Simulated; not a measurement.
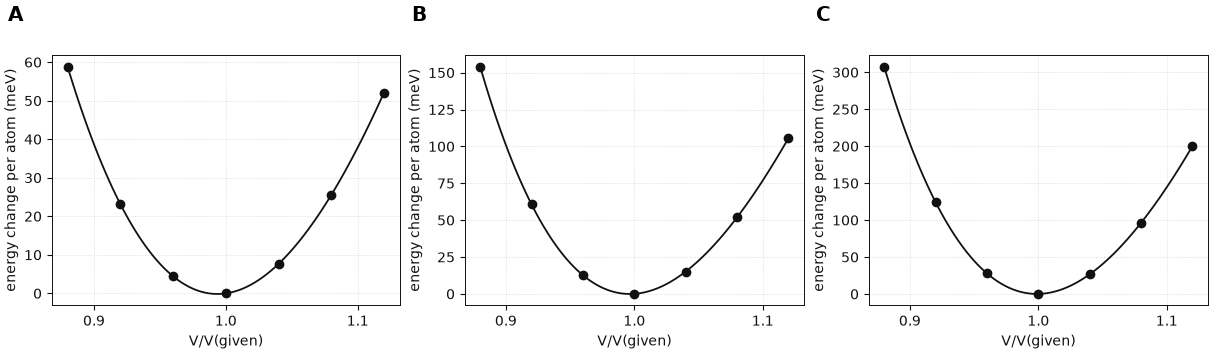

Each panel shows the energy change per atom against V/V(given) for one of these solids: Os, Fm-3m (No. 225), 14.5 Å³/atom; Rh, Pm-3m (No. 221), 16.7 Å³/atom; Y, P6_3/mmc (No. 194), 34.0 Å³/atom.

Calculation: plane-wave DFT, scalar-relativistic PAW made under PBE with cores redone for the functional, no dispersion; the given relaxed cell is scaled uniformly, energy at zero smearing counts from the unscaled cell, pressure at the given Fermi-Dirac smearing is positive in compression. Level: RPBE, no spin polarisation.

Question: Match the panels to the solids.

Answer: A is Y (energy change per atom from 0.00 meV to 58.81 meV, V0 33.77 Å³/atom, B0 36.3 GPa); B is Rh (energy change per atom from 0 meV to 154 meV, V0 16.64 Å³/atom, B0 168 GPa); C is Os (energy change per atom from 0 meV to 308 meV, V0 14.48 Å³/atom, B0 376 GPa).

Cost: 21 timed runs behind this (RPBE equation of state) took 0.71 to 4.7 s of wall time each (median 1 s), on 2 threads of Arm Neoverse V1 or Arm Neoverse V2 (where recorded). Some hosts were shared, and the program was a development build.
